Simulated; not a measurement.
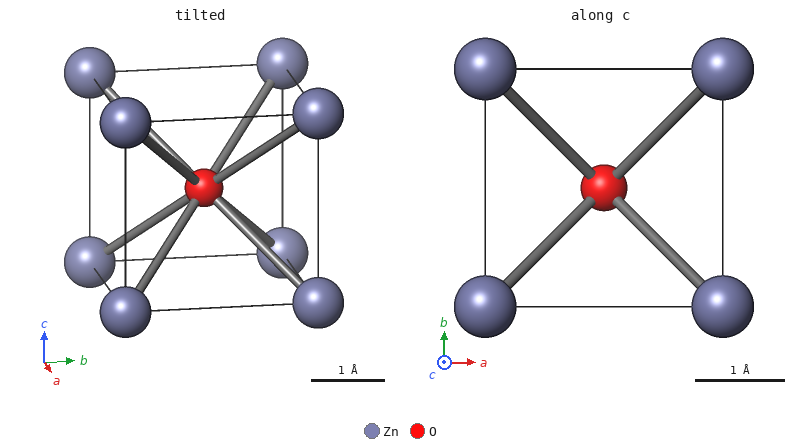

An orthographic ball-and-stick view of the structure, slightly off an axis and along the c axis. The conventional unit cell is outlined; an atom on or near a face, edge or corner is repeated at each equivalent position. Cell: a = 2.69 Å, b = 2.69 Å, c = 2.69 Å, α = 90.00°, β = 90.00°, γ = 90.00°.

The model was built from a structure type filled with these elements by a generator (whether the compound takes this form wasn't checked). Earlier steps of the study may have refined or changed the cell and positions. It was run through an electronic-structure code as a DFT input.

Question: Characterise what is shown.

Answer: The solid is ZnO. Space group: Pm-3m (No. 221). Lattice: primitive cubic. The structure is of the kind named caesium chloride (CsCl, B2) type. The cell has 2 atoms, namely 1 Zn, 1 O. Around each Zn lie eight O in a cubic arrangement at about 2.3 Å. The neighbours of O are eight Zn in a cubic arrangement at about 2.3 Å. The bonds build a three-dimensional framework.

Method used: unnamed code, DFT PBE, scalar-relativistic, plane waves, PAW. It ran with 420 eV cutoff, the zone sampled with 20×20×20 points, Gaussian smearing of 0.1 eV, no spin polarisation.

Question: Metal or not?

Answer: No gap: in this calculation bands cross the Fermi level.

Question: What charge does Bader's analysis assign to each element?

Answer: Zn +1.19 e; O -1.19 e.

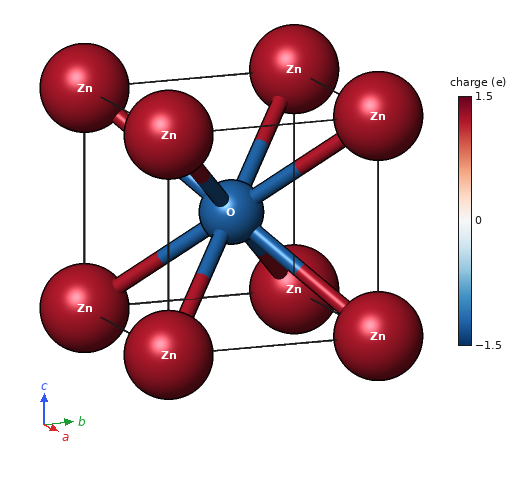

The atoms coloured by those charges. The run's cell of 2 atoms is drawn.

Question: Is this an equilibrium geometry for the method given?

Answer: Yes. All forces vanish to within 0.01 eV/Å. The pressure is 0.0 GPa, close to zero.

Time and hardware: the PBE single point behind this (2 atoms in its input) took 21 s of wall time on one thread of Intel Xeon Platinum 8488C (Sapphire Rapids), with a peak memory of 0.5 GiB. Launch command: `dft run input.yaml --threads 1 --pin off --max-ram 2048MiB --backend cpu --events-out ev --progress --plain --runs-dir out`. The host was shared with other jobs. The program was a development build.
